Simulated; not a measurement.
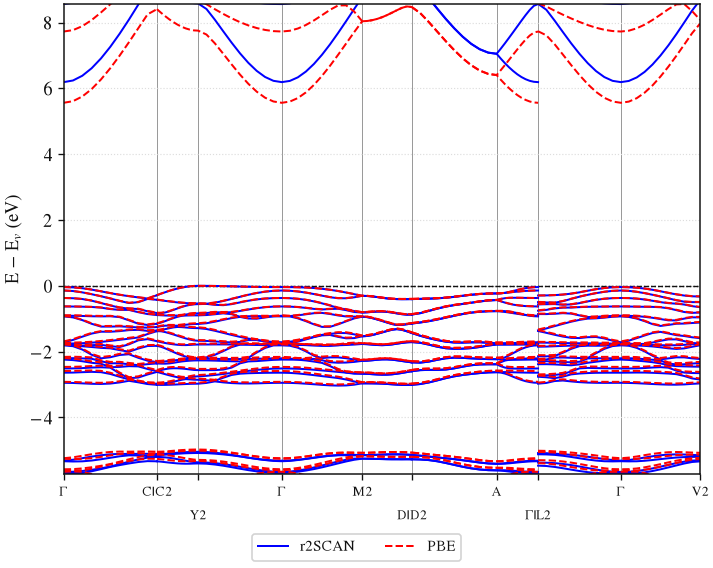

Band structures of SiO2, space group Cc (No. 9), 12 atoms in the cell, by two methods on the same cell. Each is counted from its own valence-band top.

> How do the methods compare?

r2SCAN gives a gap of 6.19 eV along the path and PBE gives a gap of 5.56 eV along the path. Over the top 3 filled bands the two differ by 0.01 eV on average.

Settings. r2SCAN: DFT r2SCAN, scalar-relativistic, plane waves, PAW, no spin polarisation, 6×6×4 k mesh, 500 eV cutoff. PBE: DFT PBE, scalar-relativistic, plane waves, PAW, no spin polarisation, 6×6×4 k mesh, 420 eV cutoff, Gaussian smearing of 0.02 eV.

Timing: of two timed runs behind this, the shorter took 2.8 min of wall time and the longer 4.7 min, on one thread of Intel Xeon Platinum 8488C (Sapphire Rapids). Shared hosts; development build.
